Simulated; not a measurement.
```
Mn O
1.0
     2.21580   -2.21580    0.00000
     0.00000    2.21580   -2.21580
     8.86320    8.86320    8.86320
Mn O
6 6
Direct
  0.00000 0.00000 0.00000
  0.66667 0.33333 0.33333
  0.33333 0.66667 0.66667
  0.33333 0.66667 0.16667
  0.00000 0.00000 0.50000
  0.66667 0.33333 0.83333
  0.00000 0.00000 0.25000
  0.66667 0.33333 0.58333
  0.33333 0.66667 0.91667
  0.66667 0.33333 0.08333
  0.33333 0.66667 0.41667
  0.00000 0.00000 0.75000
```

Space group Fm-3m; spin-polarised.

Theory: DFT PBE, scalar-relativistic, plane waves, PAW.

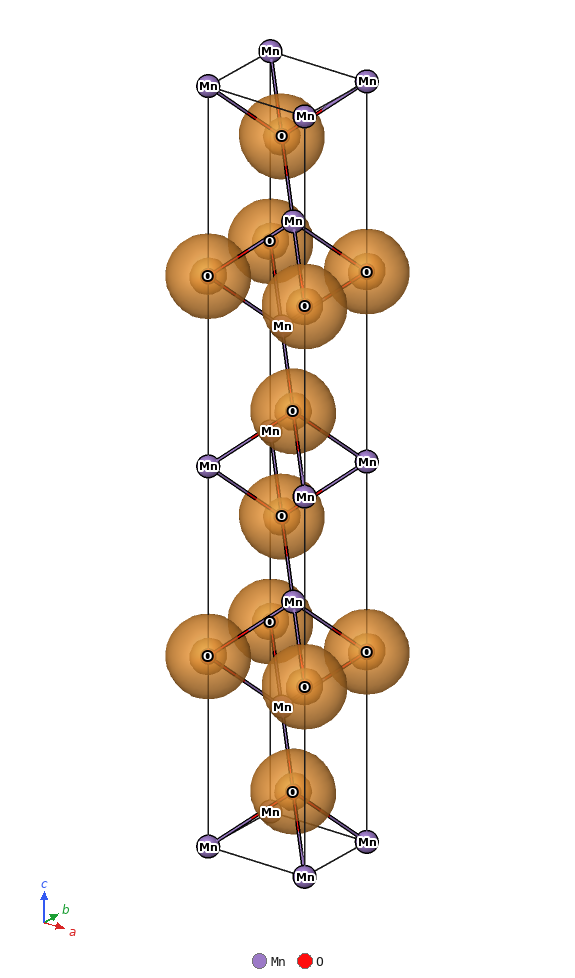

MnO. Isosurface of the ELF at 0.7 (orange), seen slightly off an axis. Core shells and regions of very low density are left out. Sticks mark near contacts.

In a PAW calculation such maps are meaningful between the atoms, not at the nuclei.

> Describe the localisation domains.

The ELF exceeds this value in six regions wrapped around O (the valence shell of each), counted in one cell of 12 atoms. Regions shared between cells count once. Along the contacts the grid gives the following. Mn–O (2.22 Å): the ELF peaks at about 0.80 in the valence shell of O, 0.6 Å from its nucleus, and is about 0.15 at the midpoint (no localised pair shows between them).

Cost: the PBE single point behind this (4 atoms in its input) needed 0.77 s of wall time on 4 threads of Intel Xeon 6975P-C (Granite Rapids), with a peak memory of 0.41 GiB. The command was `dft run input.yaml --threads 4 --pin off --max-ram 12288MiB --backend cpu --events-out ev --progress --plain --runs-dir out`. The host was shared, so the time is rough. The program was a development build.
